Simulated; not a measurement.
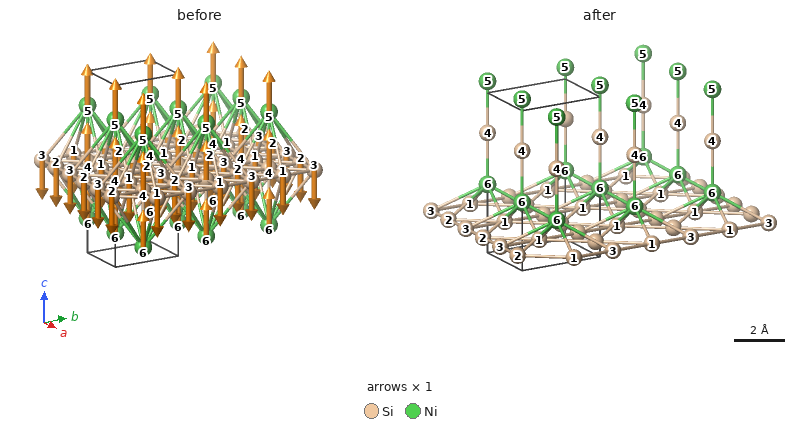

The structure of a crystal of Si2Ni (a generated structure, set up in P6/mmm) (coarse preliminary run) before (left) and after (right) a relaxation, at one scale. The orange arrows give the displacements (the part carried along by the change of the cell is left out), at their true length.

The picture is a ball-and-stick view of the cell of the calculation, repeated 2 × 2 × 1 with one cell outlined, seen slightly off an axis.

These are results of an electronic-structure code, DFT PBE, scalar-relativistic, plane waves, PAW, not measurements.

Input file:
```yaml
crystal:
  lattice:
    - [3.76182181, 0.0, 0.0]
    - [-1.88091091, 3.25783326, 0.0]
    - [0.0, 0.0, 7.45626336]
  atoms:
    - { symbol: Si, position: [0.5, 0.0, 0.5] }
    - { symbol: Si, position: [0.0, 0.5, 0.5] }
    - { symbol: Si, position: [0.5, 0.5, 0.5] }
    - { symbol: Si, position: [0.0, 0.0, 0.5] }
    - { symbol: Ni, position: [0.0, 0.0, 0.81078274], spin: 2.0 }
    - { symbol: Ni, position: [0.0, 0.0, 0.18921726], spin: -2.0 }
basis:
  ecutwfc: 420
kpoints:
  mp_grid: { grid: [6, 6, 4] }
hamiltonian:
  xc: pbe
scf:
  occupations: { method: gaussian, width: 0.1 }
  lower_state_search: "off"
output:
  forces: true
  stress: true
  eigenvalues: true
  populations: true
magnetization:
  spin_polarized: true
relax:
  adjacent_minimum: "off"
  f_tol: 0.04
  max_steps: 70
  cell: { stress_tol: 0.4 }
```

Launched with:
```bash
dft run input.yaml --threads 1 --pin off --max-ram 2560MiB --backend cpu --events-out ev --progress --plain --runs-dir out
```

Summarise the run.

Over 28 accepted moves (31 points after the start) the energy falls by 4284 meV per atom. Largest force component: 0.27 eV/Å at the start, 0.018 eV/Å at the end. Pressure: 113.84 GPa at the start and 0.01 GPa at the end. The line search rejected the trial step at point 17 of the run, counted from 0. At 2 points the geometry stayed and the basis and grid were re-selected for the new cell (energy shift of 81.1 meV per atom at most each time). The largest move relative to the cell is that of Ni5, 1.72 Å along +c. By element the largest moves are Ni 1.72 Å, Si 1.64 Å. The drawn cell changes as follows: a = b 3.762 → 4.661 Å (+23.9 %), c 7.456 → 6.556 Å (−12.1 %); the volume changes by +35.0 %. Near-neighbour distances that change, for instance: Si1–Ni5 2.985 → 5.875 Å, Si1–Ni5 (another image) 5.472 → 2.605 Å, Si1–Si4 1.881 → 4.022 Å, Ni5–Ni6 2.822 → 2.327 Å. New near contacts form: Ni5–Ni6 (2.82 → 2.33 Å). Near contacts open: Si1–Si4 (1.88 → 4.02 Å), Si2–Si4 (1.88 → 4.02 Å), Si3–Si4 (1.88 → 4.02 Å). The space group stays P6/mmm (No. 191). The program noted that the starting moments weren't kept. The run may lie on a higher electronic state than the lowest, so the end point isn't shown to be the ground-state structure. Cost: 27 min on 1 thread of Intel(R) Xeon(R) Processor @ 2.50GHz (Skylake/Cascade Lake), with other jobs on the host, peak memory 0.48 GiB.
